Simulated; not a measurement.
## What a change does: single-point calculation on Na₄F

System: Na₄F (Im-3m, 5 atoms in the cell).
Method of the first run: DFT PBE, scalar-relativistic, plane waves, PAW, spin-polarised.

The structure was made by a generator, so it may or may not be a known phase. Text and figures count atoms from 1; the logs count them from 0 in places.

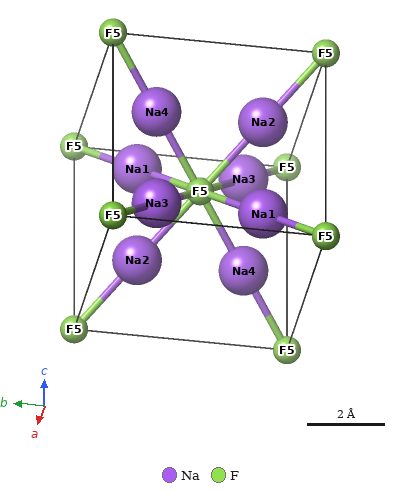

The input geometry (ball-and-stick view of the cell 2 times as large as that of the calculation, set on its symmetry axes, seen at an oblique angle; atoms are numbered from 1 in the order of the input). Near neighbours in the crystal (not all of them lie inside the picture): Na has 2 F at 2.46 Å; F has 8 Na at 2.46 Å.

Input file, the first run:
```yaml
crystal:
  lattice:
    - [-2.83850542, 2.83850542, 2.83850542]
    - [2.83850542, -2.83850542, 2.83850542]
    - [2.83850542, 2.83850542, -2.83850542]
  atoms:
    - { symbol: Na, position: [0.5, 0.5, 0.5] }
    - { symbol: Na, position: [0.0, 0.0, 0.5] }
    - { symbol: Na, position: [0.0, 0.5, 0.0] }
    - { symbol: Na, position: [0.5, 0.0, 0.0] }
    - { symbol: F, position: [0.0, 0.0, 0.0], spin: 1.0 }
basis:
  ecutwfc: 420
kpoints:
  mp_grid: { grid: [4, 4, 4] }
hamiltonian:
  xc: pbe
scf:
  occupations: { method: gaussian, width: 0.1 }
  lower_state_search: "off"
output:
  forces: true
  stress: true
  eigenvalues: true
  populations: true
magnetization:
  spin_polarized: true
```

Command:
```bash
dft run input.yaml --threads 1 --pin off --max-ram 2048MiB --backend cpu --events-out ev --progress --plain --runs-dir out
```

Hardware: 1 thread of Arm Neoverse V1, 24 GiB of memory available, shared host.

Output, shortened to warnings, some set-up lines, iterations and results (the first run):
```
Basis set: ecut = 420 eV, 1745 PW (Γ), exchange–correlation on 72×72×72 points (8 copies of the dense FFT grid, shifted against one another)
Symmetry: 48 space group operations
k-points: 8 of 64
Initial density: superposition of atomic densities (chi_scale 0.1, normalization cell, long waves kept (reshape's long-wave potential 0.04 eV rms))
[...]
SCF iter   1: F=—  HF=-6775.827832 eV  |F-HF|=—  |Δ(HF+E_count)|=         —  Δρ=2.24e-1 (↑2.24e-1 ↓1.75e-1)  dr2=1.75e2  dr2_m=5.35e-1  M=0.352 μB ∫|m|=0.574 μB  β_m=0.30  …
SCF iter   2: F=—  HF=-6755.078286 eV  |F-HF|=—  |Δ(HF+E_count)|=    2.07e1  Δρ=4.84e-2 (↑3.11e-2 ↓4.84e-2)  dr2=2.29e0  dr2_m=5.63e-1  M=0.114 μB ∫|m|=0.228 μB  β_m=0.30  …
SCF iter   3: F=—  HF=-6754.930338 eV  |F-HF|=—  |Δ(HF+E_count)|=   1.48e-1  Δρ=3.08e-2 (↑2.35e-2 ↓3.08e-2)  dr2=1.37e0  dr2_m=3.17e-1  M=0.130 μB ∫|m|=0.212 μB  β_m=0.30  …
SCF iter   4: F=—  HF=-6754.630330 eV  |F-HF|=—  |Δ(HF+E_count)|=   3.00e-1  Δρ=2.33e-2 (↑2.33e-2 ↓9.02e-3)  dr2=4.98e-1  dr2_m=1.82e-1  M=0.133 μB ∫|m|=0.193 μB  β_m=0.30  …
SCF iter   5: F=—  HF=-6754.511840 eV  |F-HF|=—  |Δ(HF+E_count)|=   1.18e-1  Δρ=1.25e-2 (↑1.25e-2 ↓1.21e-2)  dr2=9.97e-2  dr2_m=1.07e-1  M=0.132 μB ∫|m|=0.175 μB  β_m=0.30  …
[... 6 lines ...]
SCF iter  12: F=—  HF=-6754.537278 eV  |F-HF|=—  |Δ(HF+E_count)|=   2.47e-5  Δρ=1.20e-5 (↑8.75e-6 ↓1.20e-5)  dr2=7.41e-7  dr2_m=8.79e-9  M=0.266 μB ∫|m|=0.267 μB  β_m=0.96  …
SCF iter  13: F=—  HF=-6754.537278 eV  |F-HF|=—  |Δ(HF+E_count)|=   6.60e-8  Δρ=4.93e-6 (↑4.93e-6 ↓4.38e-6)  dr2=1.14e-7  dr2_m=7.47e-9  M=0.267 μB ∫|m|=0.268 μB  β_m=0.98  …
SCF iter  14: F=-6754.537278 eV  HF=-6754.537278 eV  |F-HF|=5.62e-9  |Δ(HF+E_count)|=   1.66e-9  Δρ=1.90e-6 (↑1.90e-6 ↓1.27e-6)  dr2=5.53e-9  dr2_m=9.38e-10  M=0.266 μB …
SCF iter  15: F=-6754.537278 eV  HF=-6754.537278 eV  |F-HF|=4.46e-11  |Δ(HF+E_count)|=   9.82e-9  Δρ=3.60e-7 (↑3.60e-7 ↓2.82e-7)  dr2=2.71e-10  dr2_m=6.87e-12  M=0.266 μB …
SCF 1 converged in 15 iterations: F = -6754.537278 eV  dr2 = 2.71e-10
SCF converged after 15 iterations
Magnetization: 0.2663 μB (21.6332 up, 21.3668 down)
Absolute magnetization: 0.2674 μB (∫|ρ↑−ρ↓|, with the PAW one-centre terms)
Spin contamination: 0.0002 ħ² per cell (⟨S²⟩ above its minimum at these occupations)
Per-site moments (μB) at R_I (Å): [(0.00890832429712616, 1.0140148435311747), (0.008908324297125814, 1.0140148435311747), (0.008908324297126055, 1.0140148435311747), (0.008908324297125928, 1.0140148435311747), (0.01063484468764759, 1.0140148435311747)]
Free energy (F): -6754.537278 eV
Harris-Foulkes:  -6754.537278 eV  (|F-HF|=4.46e-11)
Internal energy: -6754.527015 eV  (E = F + TS)
E sigma→0 (E₀):  -6754.532147 eV
Entropy (-TS):   -0.010263 eV (-2.053 meV/atom)
Fermi energy:    5.325739 eV
--- Per-component energies (eV) ---
  E_band       = -896.236245
  E_kinetic    = 694.028318
  E_local      = -5762.605250  (includes V_loc(G=0)·N_el)
  E_nonlocal   = 535.381452
  E_hartree    = 2083.509967
  E_xc         = -237.813511
  E_vxc        = -305.448352  (∫ρ·V_xc dr)
  E_paw        = -1252.827916  (= ΣΔE_a)
  E_vpaw       = -224.613885  (= ΣTr[D̂ρ^β])
  E_aug_tail   = 0.002050  (compensation charges beyond the density's cutoff)
  E_ewald      = -2814.202125
  E_smearing   = -0.010263  (= −TS)
  E_closure    = 0.000000  (closes the sum)
  Σ components = -6754.537278   (vs F -6754.537278, Δ=0.00e0)
--- Forces (eV/Å), atoms counted from 1 ---
  atom   1  Na     0.00000000     0.00000000    -0.00000000
  atom   2  Na     0.00000000    -0.00000000     0.00000000
  atom   3  Na     0.00000000    -0.00000000    -0.00000000
  atom   4  Na     0.00000000    -0.00000000     0.00000000
  atom   5  F     -0.00000000     0.00000000     0.00000000
  max |Σ_I F_I| component: 7.61e-29 eV/Å
--- Stress (GPa, compression-positive) ---
        8.102296       0.000000       0.000000
        0.000000       8.102296       0.000000
       -0.000000      -0.000000       8.102296
  P = ⅓ Tr σ = 8.1023 GPa (81.023 kbar)
--- Löwdin populations: 5 sites ---
  site symbol       q [e]    m [muB]
     0     Na      8.6997     0.0522
     1     Na      8.6997     0.0522
     2     Na      8.6997     0.0522
     3     Na      8.6997     0.0522
     4      F      7.8029     0.0086
  spilling = 0.009260 (of n_electrons = 43.000000)
```

The input of the second run differs as follows (lines with − go, lines with + come):
```diff
-    - [-2.83850542, 2.83850542, 2.83850542]
-    - [2.83850542, -2.83850542, 2.83850542]
-    - [2.83850542, 2.83850542, -2.83850542]
+    - [-3.184110525, 3.184110525, 3.184110525]
+    - [3.184110525, -3.184110525, 3.184110525]
+    - [3.184110525, 3.184110525, -3.184110525]
```

Predict how the results change.

With the same functional and potentials, the second run lies 139.7 meV per atom lower. The pressure goes from 8.10 to −0.10 GPa. The volume per atom goes from 18.30 to 25.83 Å³. The SCF takes 17 iterations against 15. The plane waves at Γ go from 1745 to 2491.

Output, shortened to warnings, some set-up lines, iterations and results (the second run):
```
Basis set: ecut = 420 eV, 2491 PW (Γ), exchange–correlation on 80×80×80 points (8 copies of the dense FFT grid, shifted against one another)
Symmetry: 48 space group operations
k-points: 8 of 64
Initial density: superposition of atomic densities (chi_scale 0.1, normalization cell, long waves kept (reshape's long-wave potential 0.11 eV rms))
[...]
SCF iter   1: F=—  HF=-6785.090745 eV  |F-HF|=—  |Δ(HF+E_count)|=         —  Δρ=2.25e-1 (↑2.25e-1 ↓1.69e-1)  dr2=2.72e2  dr2_m=9.86e-1  M=0.086 μB ∫|m|=0.327 μB  β_m=0.30  …
SCF iter   2: F=—  HF=-6756.473137 eV  |F-HF|=—  |Δ(HF+E_count)|=    2.86e1  Δρ=6.24e-2 (↑3.33e-2 ↓6.24e-2)  dr2=5.33e0  dr2_m=5.04e-1  M=0.039 μB ∫|m|=0.149 μB  β_m=0.30  …
SCF iter   3: F=—  HF=-6755.598977 eV  |F-HF|=—  |Δ(HF+E_count)|=   8.74e-1  Δρ=3.27e-2 (↑1.69e-2 ↓3.27e-2)  dr2=1.51e0  dr2_m=2.53e-1  M=0.067 μB ∫|m|=0.156 μB  β_m=0.30  …
SCF iter   4: F=—  HF=-6755.435851 eV  |F-HF|=—  |Δ(HF+E_count)|=   1.63e-1  Δρ=2.18e-2 (↑2.18e-2 ↓4.60e-3)  dr2=9.52e-1  dr2_m=1.30e-1  M=0.096 μB ∫|m|=0.168 μB  β_m=0.30  …
SCF iter   5: F=—  HF=-6755.226755 eV  |F-HF|=—  |Δ(HF+E_count)|=   2.09e-1  Δρ=9.31e-3 (↑9.31e-3 ↓9.04e-3)  dr2=1.07e-1  dr2_m=8.51e-2  M=0.080 μB ∫|m|=0.132 μB  β_m=0.30  …
[... 8 lines ...]
SCF iter  14: F=—  HF=-6755.235731 eV  |F-HF|=—  |Δ(HF+E_count)|=   5.76e-5  Δρ=8.47e-6 (↑4.00e-6 ↓8.47e-6)  dr2=2.82e-7  dr2_m=1.91e-8  M=0.291 μB ∫|m|=0.294 μB  β_m=0.99  …
SCF iter  15: F=-6755.235730 eV  HF=-6755.235730 eV  |F-HF|=2.38e-7  |Δ(HF+E_count)|=   3.16e-7  Δρ=6.53e-6 (↑6.53e-6 ↓6.10e-6)  dr2=1.36e-8  dr2_m=4.48e-8  M=0.291 μB …
SCF iter  16: F=-6755.235731 eV  HF=-6755.235731 eV  |F-HF|=1.03e-7  |Δ(HF+E_count)|=   3.66e-7  Δρ=4.15e-6 (↑4.15e-6 ↓3.91e-6)  dr2=8.00e-10  dr2_m=1.91e-8  M=0.293 μB …
SCF iter  17: F=-6755.235731 eV  HF=-6755.235731 eV  |F-HF|=3.11e-10  |Δ(HF+E_count)|=   2.66e-7  Δρ=3.41e-7 (↑3.41e-7 ↓2.36e-7)  dr2=2.39e-10  dr2_m=3.90e-11  M=0.292 μB …
SCF 1 converged in 17 iterations: F = -6755.235731 eV  dr2 = 2.39e-10
SCF converged after 17 iterations
Magnetization: 0.2924 μB (21.6462 up, 21.3538 down)
Absolute magnetization: 0.2947 μB (∫|ρ↑−ρ↓|, with the PAW one-centre terms)
Spin contamination: 0.0004 ħ² per cell (⟨S²⟩ above its minimum at these occupations)
Per-site moments (μB) at R_I (Å): [(0.010828415970641365, 1.137477248781805), (0.010828415970641759, 1.137477248781805), (0.010828415970641256, 1.137477248781805), (0.010828415970641709, 1.137477248781805), (0.01093984903156277, 1.137477248781805)]
Free energy (F): -6755.235731 eV
Harris-Foulkes:  -6755.235731 eV  (|F-HF|=3.11e-10)
Internal energy: -6755.224391 eV  (E = F + TS)
E sigma→0 (E₀):  -6755.230061 eV
Entropy (-TS):   -0.011339 eV (-2.268 meV/atom)
Fermi energy:    2.929008 eV
--- Per-component energies (eV) ---
  E_band       = -984.706541
  E_kinetic    = 687.792077
  E_local      = -6281.134130  (includes V_loc(G=0)·N_el)
  E_nonlocal   = 533.681978
  E_hartree    = 2300.775186
  E_xc         = -234.981894
  E_vxc        = -301.625319  (∫ρ·V_xc dr)
  E_paw        = -1252.612498  (= ΣΔE_a)
  E_vpaw       = -224.973886  (= ΣTr[D̂ρ^β])
  E_aug_tail   = 0.001971  (compensation charges beyond the density's cutoff)
  E_ewald      = -2508.747081
  E_smearing   = -0.011339  (= −TS)
  E_closure    = 0.000000  (closes the sum)
  Σ components = -6755.235731   (vs F -6755.235731, Δ=0.00e0)
--- Forces (eV/Å), atoms counted from 1 ---
  atom   1  Na     0.00000000    -0.00000000     0.00000000
  atom   2  Na     0.00000000     0.00000000     0.00000000
  atom   3  Na     0.00000000    -0.00000000     0.00000000
  atom   4  Na     0.00000000    -0.00000000    -0.00000000
  atom   5  F     -0.00000000     0.00000000     0.00000000
  max |Σ_I F_I| component: 5.36e-29 eV/Å
--- Stress (GPa, compression-positive) ---
       -0.100414       0.000000      -0.000000
       -0.000000      -0.100414      -0.000000
        0.000000      -0.000000      -0.100414
  P = ⅓ Tr σ = -0.1004 GPa (-1.004 kbar)
--- Löwdin populations: 5 sites ---
  site symbol       q [e]    m [muB]
     0     Na      8.7186     0.0537
     1     Na      8.7186     0.0537
     2     Na      8.7186     0.0537
     3     Na      8.7186     0.0537
     4      F      7.7860     0.0101
  spilling = 0.007902 (of n_electrons = 43.000000)
```

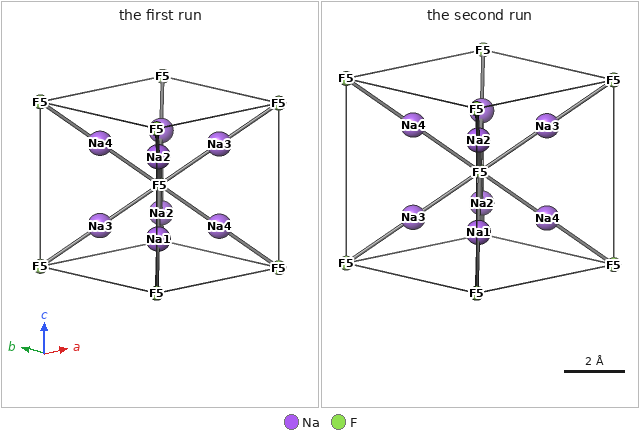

The two input geometries at one scale (ball-and-stick view of the cell 2 times as large as that of the calculation, set on its symmetry axes, seen at an oblique angle). No atom moves by more than 0.005 Å relative to the cell. The volume changes by +41.2 %, with a = b = c 5.677 → 6.368 Å (+12.2 %). Among the contacts that change: Na1–F5 2.458 → 2.758 Å.

The two runs side by side:

```csv
quantity,the first run,the second run
outcome,converged,converged
free energy per atom (eV),−1350.9075,−1351.0471
"energy per atom, smearing taken to zero (eV)",−1350.9064,−1351.0460
gap on the mesh (eV),0.00,0.00
net moment of the cell (μB),0.27,0.29
absolute moment of the cell (μB),0.27,0.29
pressure (GPa),8.10,−0.10
volume per atom (Å³),18.30,25.83
largest force (eV/Å),0.000,0.000
SCF iterations,15,17
irreducible k-points,8,8
plane waves at Γ,1745,2491
wall time (shared host),5 s,6.9 s
```

For the first run: The cell is under a pressure of 8.1 GPa at this level, so it is not at its volume of zero pressure.
